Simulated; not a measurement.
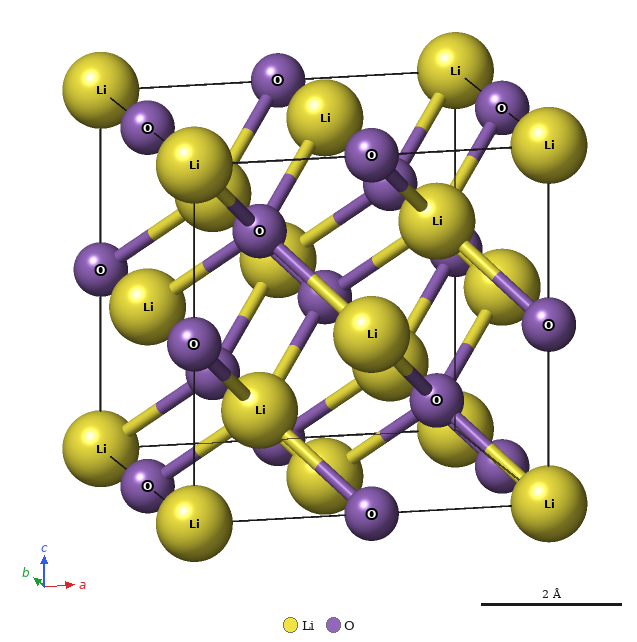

This ball-and-stick model is shown slightly off an axis. The parallelepiped is the conventional unit cell. Cell: a = 5.27 Å, b = 5.27 Å, c = 5.27 Å, α = 90.00°, β = 90.00°, γ = 90.00°.

Provenance: a structure type filled with these elements by a generator (whether the compound takes this form wasn't checked). Earlier steps of the study may have refined or changed the cell and positions. An electronic-structure calculation with the program was run on it.

Q: What is this?

A: The material is LiO. The structure has Fd-3m (No. 227) symmetry and a face-centred cubic lattice. Cell content 8 Li, 8 O; Z = 8. About every Li there are four O in a tetrahedral arrangement at about 2.3 Å. O is coordinated by four Li in a tetrahedral arrangement at about 2.3 Å. The bonds build a three-dimensional framework.

Results below were computed with an electronic-structure code, DFT PBE, scalar-relativistic, plane waves, PAW; the settings were a kinetic-energy cutoff of 420 eV, k-points about 0.13 Å⁻¹ apart, Gaussian smearing of 0.1 eV, collinear spins.

Q: Which atoms carry magnetic moments in this run, and how do they order?

A: The state reached is ferromagnetic. Sizes: O 1.0 μB; net moment 2.0 μB in the run's cell of 4 atoms.

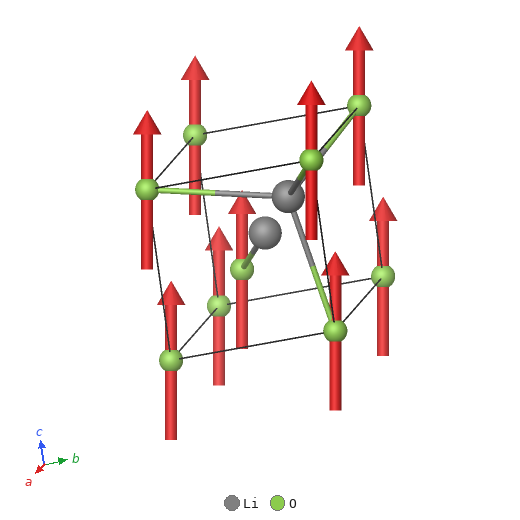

Site moments above 0.25 μB as arrows, small induced ones on non-metal atoms left out (red along the largest or up, blue against, purple across). The run's cell of 4 atoms is drawn, so axes and origin can differ from the first picture.

Q: What does the calculation say: metal or gapped?

A: No gap: in this calculation bands cross the Fermi level.

Q: Give the Bader charge of each element.

A: Li +0.88 e; O -0.88 e.

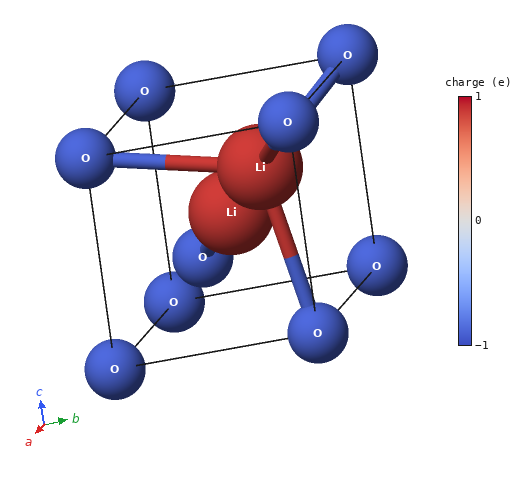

The atoms coloured by those charges. The run's cell of 4 atoms is drawn, so axes and origin can differ from the first picture.

Q: Are forces and stress small enough to call this relaxed?

A: Yes. All forces vanish to within 0.01 eV/Å. The pressure is 0.0 GPa, close to zero.

Time and hardware: the run behind this (4 atoms in its input, 2 SCF iterations) took 67 s on one thread of Arm Neoverse N1, with a peak memory of 0.44 GiB. Launch command: `dft run input.yaml --threads 1 --pin off --max-ram 2048MiB --backend cpu --events-out ev --progress --plain --runs-dir out`. The host was shared, and the program was a development build.
